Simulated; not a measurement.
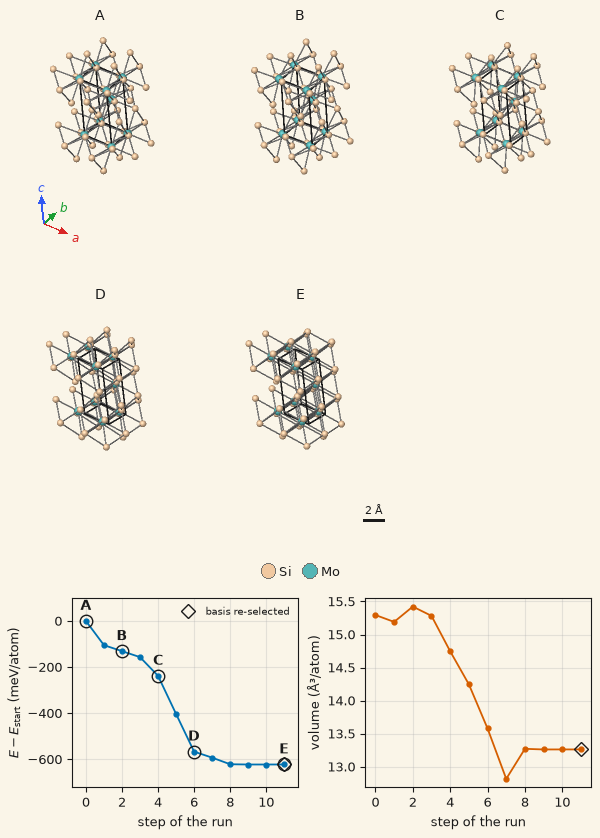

Frames of a relaxation of crystalline Si2Mo (built on the Rb2O-166 type type), marked on the history of the run. Style: ball-and-stick. Shown: the cell of the calculation, reduced to other axes, slightly off an axis. Lengths and directions refer to the drawn axes.

Case: shaken.

The calculation used an electronic-structure code, DFT, PBEsol, plane waves, PAW. Settings: plane-wave cutoff 420 eV; k-point mesh 4 × 6 × 6; occupations fermi dirac; smearing width 0.05 eV; no spin polarisation; cell and atoms relaxed; force threshold 0.01 eV/Å; at most 120 steps.

**What happens along the run?**

After 10 accepted moves (11 points after the start) the energy has fallen by 622 meV per atom. Largest force component: 3 eV/Å at the start, 0.00045 eV/Å at the end. The pressure goes from 2.79 to −0.01 GPa. The SCF was repeated once at an unchanged geometry on a basis and grid sized afresh for the cell, which shifted the energy by 0.1 meV per atom at most. The atom that moves furthest relative to the cell is a Si atom (0.90 Å roughly along [3 0 −1]). Largest moves by element: Si 0.90 Å, Mo 0.84 Å. Cell: a 3.572 → 3.189 Å (−10.7 %), b 4.589 → 4.515 Å (−1.6 %), c 6.268 → 6.378 Å (+1.7 %), α 103.2° → 110.7°, β 92.5° → 90.0°, γ 112.0° → 110.7°. Volume −13.3 %. Among the contacts that change: Mo–Si 4.502 → 2.599 Å, Si–Si 4.338 → 2.616 Å, Mo–Si 4.289 → 2.599 Å, Si–Si 4.288 → 2.616 Å. New bonds form, among them: Mo–Si (4.15 → 2.60 Å), Mo–Si (4.22 → 2.60 Å), Mo–Si (4.29 → 2.60 Å), Mo–Si (4.50 → 2.60 Å). The space group (tolerance 0.01 Å) goes from P1 (No. 1) to I4/mmm (No. 139). From step 0 to 2: a Mo atom moves most (0.24 Å), volume +0.8 %, energy −131 meV per atom. From step 2 to 4: a Mo atom moves most (0.32 Å), volume −4.4 %, energy −107 meV per atom. From step 4 to 6: Si atoms move most (0.35 Å), volume −7.9 %, energy −329 meV per atom. From step 6 to 11: a Si atom moves most (0.14 Å), volume −2.3 %, energy −55.7 meV per atom.

Time and hardware: the PBEsol relaxation behind this (6 atoms in its input) took 1.9 min (wall time) on 2 threads of Arm Neoverse V1, with a peak memory of 0.47 GiB. Launch command: `dft run input.yaml --threads 2 --pin off --max-ram 2211MiB --backend cpu --events-out ev --progress --plain --runs-dir out`. The host was shared, so the time is rough. The program was a development build.
